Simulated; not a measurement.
System: Be, space group Fd-3m (No. 227).

The given structure:
```xyz
2
Lattice="0.0000 2.4485 2.4485 2.4485 0.0000 2.4485 2.4485 2.4485 0.0000" Properties=species:S:1:pos:R:3 pbc="T T T"
Be    0.0000    0.0000    0.0000
Be    1.2242    1.2242    1.2242
```

Input of one of the runs behind the figure:
```
crystal:
  lattice:
    - [0.0, 2.4484606479, 2.4484606479]
    - [2.4484606479, 0.0, 2.4484606479]
    - [2.4484606479, 2.4484606479, 0.0]
  atoms:
    - { symbol: Be, position: [0.0, 0.0, 0.0] }
    - { symbol: Be, position: [0.25, 0.25, 0.25] }
kpoints:
  mp_grid: { grid: [13, 13, 13] }
  band_path:
    path:
      - [0.0, 0.0, 0.0]
      - [0.5, 0.0, 0.5]
      - [0.625, 0.25, 0.625]
      - [0.375, 0.375, 0.75]
      - [0.0, 0.0, 0.0]
      - [0.5, 0.5, 0.5]
      - [0.5, 0.25, 0.75]
      - [0.5, 0.0, 0.5]
    npoints: 14
scf:
  occupations: { method: fermi_dirac, width: 0.08 }
hamiltonian:
  xc: pbe
  pseudopotentials: { kind: all_electron, lapw: { basis_error: 0.00025 } }
output:
  forces: true
  stress: true
  eigenvalues: true
  populations: true
  dos: { projected: true, de: 0.2, e_range: [-14, 8] }
```

Launched with:
```bash
dft run input.yaml --threads 1 --pin off --max-ram 2048MiB --backend cpu --events-out ev --progress --plain --runs-dir out
```

How it was computed, with an electronic-structure code: periodic Kohn-Sham DFT of a crystal at fixed atoms, scaled to the stated factor times the given cell; pressure positive in compression, energy less spherical unpolarised free atoms. Level: PBE.

| setting | value |
| --- | --- |
| method | all-electron LAPW |
| relativity | scalar |
| k mesh | 13×13×13 |
| occupations | Fermi–Dirac |
| smearing width | 0.08 eV |
| basis error target | 0.25 (meV/atom) |
| nucleus | Gaussian |

V(given) is 14.68 Å³/atom.

Predict the energy less free atoms and pressure against V/V(given). The V/V(given) takes the values 0.96, 0.98, 1.00, 1.02, 1.04.

A third-order Birch–Murnaghan fit gives V0 = 14.67 Å³/atom, B0 = 44.3 GPa and B′ = 3.6. The energy less free atoms is −2.0972 eV/atom at V/V(given) 0.96 and −2.0975 eV/atom at 1.04; the lowest computed point is at V/V(given) 1.00 (−2.1006 eV/atom), and no other minimum shows. The pressure falls from 1.914 GPa at V/V(given) 0.96 to −1.620 GPa at 1.04, and changes sign near 1.00.

```
V/V(given)  energy less free atoms (eV/atom)  pressure (GPa)
      0.96                           -2.0972           1.914
      0.98                           -2.0998           0.909
      1.00                           -2.1006          -0.010
      1.02                           -2.0998          -0.851
      1.04                           -2.0975          -1.620
```

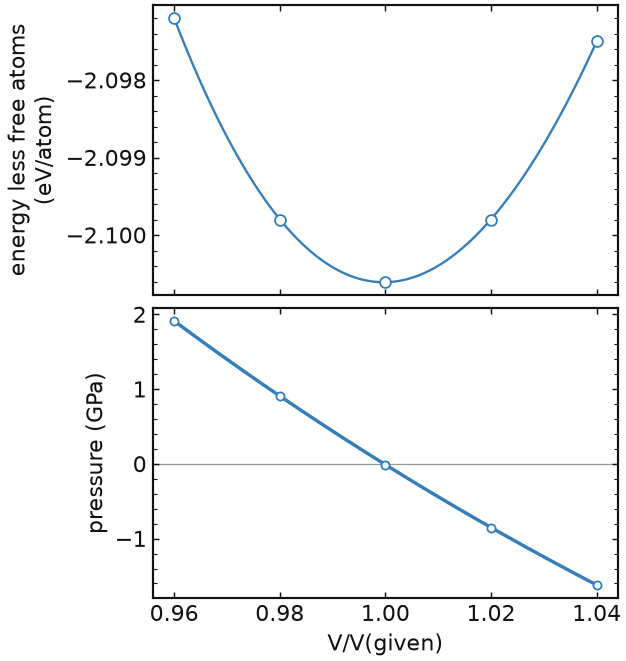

Time and hardware: 5 timed runs behind this (inputs of 2 atoms) needed 5.5 to 8.4 s of wall time each (median 5.6 s), on one thread of Arm Neoverse N1. The hosts were shared with other jobs. The program was a development build.
